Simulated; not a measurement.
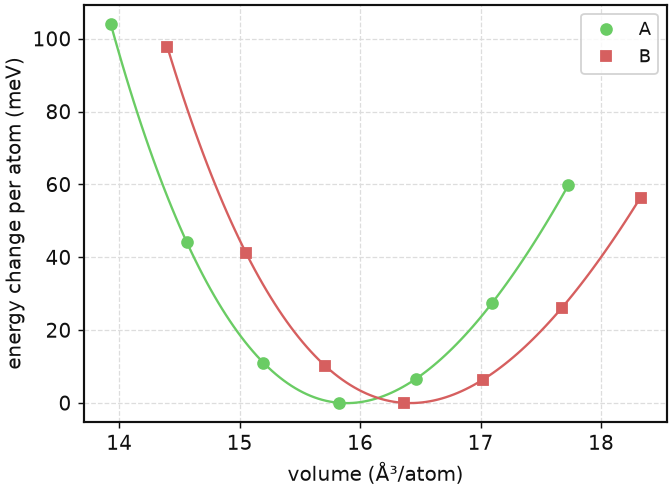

The figure compares two calculations of the energy against volume, each curve from its own zero. The first is for Si, space group Pm-3m (No. 221).

The cell holds 1 atom.

Computed with an electronic-structure code: plane-wave DFT, scalar-relativistic PAW made under PBE with cores redone for the functional, no dispersion; the given relaxed cell is scaled uniformly, energy at zero smearing counts from the unscaled cell, pressure at the given Fermi-Dirac smearing is positive in compression. Level: PBEsol, no spin polarisation.

wave cutoff 420 eV; smearing width 0.1 eV; k mesh 14×14×14.

In the second, the level changes from PBEsol to revPBE, each curve being scaled from that level's own relaxed cell.

**Which of A and B is the second calculation, and what did the change do?**

B. The equilibrium volume rises from 15.89 to 16.42 Å³/atom (+3.3 %) and the bulk modulus falls from 109 to 99 GPa (−9.2 %).

V0 and the bulk modulus come from third-order Birch–Murnaghan fits.

Wall time of the runs: revPBE equation of state (7 runs), 0.3 to 0.41 s each; PBEsol equation of state (7 runs), 0.5 to 0.72 s each. They ran on 2 threads (processor not recorded). The times give a sense of scale, and aren't a controlled comparison. The program was a development build.
